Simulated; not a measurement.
System: zincblende GeSi, space group F-43m (No. 216), 2 atoms in the primitive cell, relaxed with r2SCAN; unstrained, cubic a = 5.545 Å. The cell is strained biaxially in the xy plane; the length along z is relaxed again with r2SCAN. Points keep the names of the unstrained cell; those that the strain makes unlike carry their directions on the cubic axes x, y, z. Level of theory: r2SCAN, built-in PAW set, no spin polarisation, no spin-orbit coupling, 8×8×8 k mesh, 500 eV cutoff, fixed occupations.

At 0 % the lowest conduction levels at the points plotted lie 0.83 eV (X [100]/[010]), 0.83 eV (X [001]) and 2.15 eV (Γ) above the valence top at Γ.

### How does each level move from −3.04 % to 0 %?

X [100]/[010] rises by 0.35 eV, X [001] falls by 0.08 eV and Γ falls by 0.27 eV. Unstrained, the X points are equivalent. At −3.04 % the lowest conduction level is 0.48 eV at X [100]/[010] and 0.91 eV at X [001] above the valence top, a splitting of 0.44 eV, or 143 meV for each 1 % of strain on average.

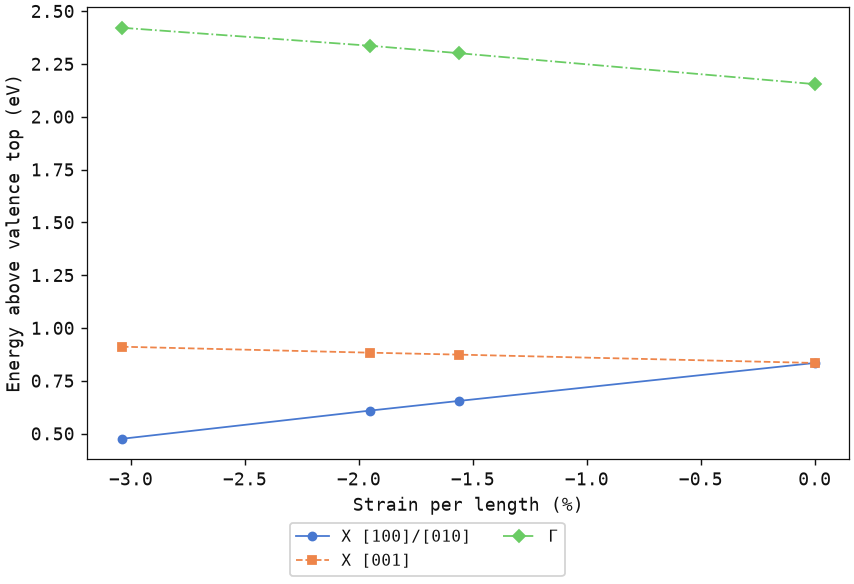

Lowest conduction level at each named k point, counted from the valence-band top at Γ.

| strain | X [100]/[010] (eV) | X [001] (eV) | Γ (eV) |
| --- | --- | --- | --- |
| −3.04 % | 0.48 | 0.91 | 2.42 |
| −1.95 % | 0.61 | 0.88 | 2.34 |
| −1.56 % | 0.65 | 0.87 | 2.30 |
| 0 % | 0.83 | 0.83 | 2.15 |

The smallest gap over all k points computed is 0.43, 0.57, 0.62 and 0.77 eV in turn; it lies up to 0.06 eV under the lowest value plotted. The strain splits the threefold valence top at Γ, and levels count from its highest part. Spin-orbit coupling is left out, which matters for Ge. The PAW data sets were made with another functional. LDA, GGA and most meta-GGA functionals understate gaps. The cell was built by a generator and needn't be a form met in nature.

Cost: 4 timed runs behind this (r2SCAN single point; inputs of 2 atoms) needed 1.3 to 13 s of wall time each, on 2 to 4 threads (processor not recorded). Launch command of the longest: `dft run input.yaml --threads 2 --pin off --max-ram 2211MiB --backend cpu --events-out ev --progress --plain --runs-dir out`. The program was a development build.
